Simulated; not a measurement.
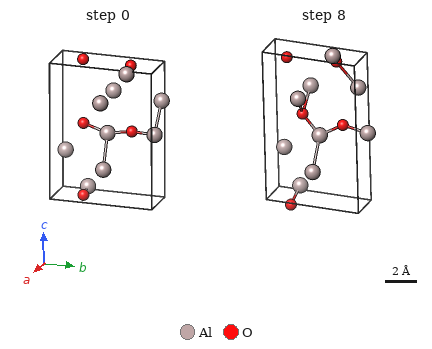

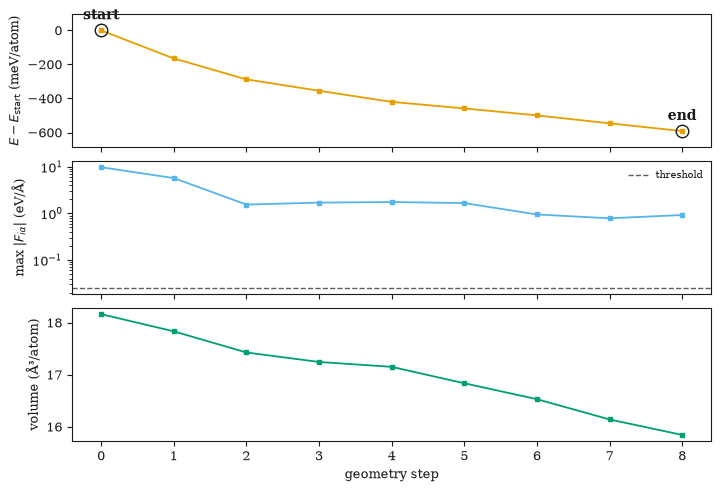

First and last geometry of a relaxation of solid Al$_{2}$O (a generated structure, set up in P1) (coarse preliminary run), with the history of the run. Style: ball-and-stick. Shown: the cell of the calculation, slightly off an axis.

Theory: DFT PBE, scalar-relativistic, plane waves, PAW.

Input file:
```yaml
crystal:
  lattice:
    - [0.0015483999, -3.4302248658, -0.0174423244]
    - [-6.8962539682, 0.0030967998, 0.1395234805]
    - [0.1880874759, -0.047026963, -9.2183583515]
  atoms:
    - { symbol: Al, position: [1.0831694255, 0.9817285968, 0.7152170293] }
    - { symbol: Al, position: [0.9893194129, 0.4967990523, 0.7431767134] }
    - { symbol: Al, position: [0.0254131056, 1.030127258, 0.274057586] }
    - { symbol: Al, position: [0.923102778, 0.5150795409, 0.2496879444] }
    - { symbol: Al, position: [0.5143142745, 0.5053387675, 0.4805106871] }
    - { symbol: Al, position: [0.4972376543, -0.0351978353, 0.501534294] }
    - { symbol: Al, position: [0.9484165377, 0.7502319611, -0.0265212559] }
    - { symbol: Al, position: [1.0420016731, 0.2507430883, 0.0240599723] }
    - { symbol: O, position: [0.4865598689, 0.7317285575, -0.0078713193] }
    - { symbol: O, position: [0.4781818509, 0.2624395554, 0.0019436108] }
    - { symbol: O, position: [0.4981515572, 0.7416942195, 0.5086083277] }
    - { symbol: O, position: [0.5141318614, 0.269287238, 0.5355964102] }
basis:
  ecutwfc: 420
kpoints:
  mp_grid: { grid: [6, 4, 4] }
hamiltonian:
  xc: pbe
scf:
  occupations: { method: gaussian, width: 0.2 }
  lower_state_search: "off"
output:
  forces: true
  stress: true
  eigenvalues: true
relax:
  adjacent_minimum: "off"
  f_tol: 0.025
  max_steps: 60
  cell: { stress_tol: 0.25 }
```

Launched with:
```bash
dft run input.yaml --threads 1 --pin off --max-ram 2560MiB --backend cpu --events-out ev --progress --plain --runs-dir out
```

**Did the run converge, and what did it change?**

The run was cut off at its time limit before the relaxation converged, so the last structure is only a point on the way. The largest moves relative to the cell, 0.81 Å, are those of Al1 and O10. Al1 goes along [2 −1 1]. By element the largest moves are Al 0.81 Å, O 0.80 Å. The drawn cell changes as follows: a 3.430 → 3.109 Å (−9.4 %), b 6.898 → 6.236 Å (−9.6 %), c 9.220 → 9.908 Å (+7.5 %), α 92.3° → 97.1°, β 89.4° → 93.6°, γ 90.1° → 91.7°; the volume changes by −12.8 %. Near-neighbour distances that change, for instance: Al1–O10 3.497 → 2.186 Å, Al1–O9 3.441 → 2.357 Å, Al2–O12 2.932 → 1.905 Å, Al2–O12 (another image) 3.010 → 2.301 Å. New near contacts form: Al1–O10 (3.50 → 2.19 Å), Al2–O12 (2.93 → 1.91 Å). Among the angles between lasting bonds that change: O11–Al5–O12 153.8° → 102.2°, O10–Al8–O10 165.0° → 119.8°, Al8–O10–Al8 165.0° → 119.8°. The space group stays P1 (No. 1). The energy falls by 591 meV per atom in 8 geometry steps. Largest force component: 9.8 eV/Å at the start, 0.92 eV/Å at the end. The pressure goes from 5.49 to −0.98 GPa.

| step | E − E(0), meV/atom | largest force component, eV/Å | pressure, GPa | volume, Å³/atom |
| --- | --- | --- | --- | --- |
| 0 | 0.00 | 9.7873 | 5.49 | 18.164 |
| 1 | -164.61 | 5.7252 | 2.39 | 17.833 |
| 2 | -287.71 | 1.5459 | 0.81 | 17.427 |
| 3 | -354.54 | 1.7005 | 0.24 | 17.245 |
| 4 | -419.91 | 1.7553 | -0.99 | 17.151 |
| 5 | -458.37 | 1.6621 | -1.58 | 16.835 |
| 6 | -499.21 | 0.9482 | -1.31 | 16.529 |
| 7 | -545.79 | 0.7849 | -0.93 | 16.140 |
| 8 | -591.35 | 0.9213 | -0.98 | 15.842 |

Run time: the PBE cell relaxation behind this (12 atoms in its input) was stopped at its time limit after 5.9 min of wall time on one thread of Arm Neoverse V1, with a peak memory of 0.58 GiB. The host was shared, so the time is rough. The program was a development build.
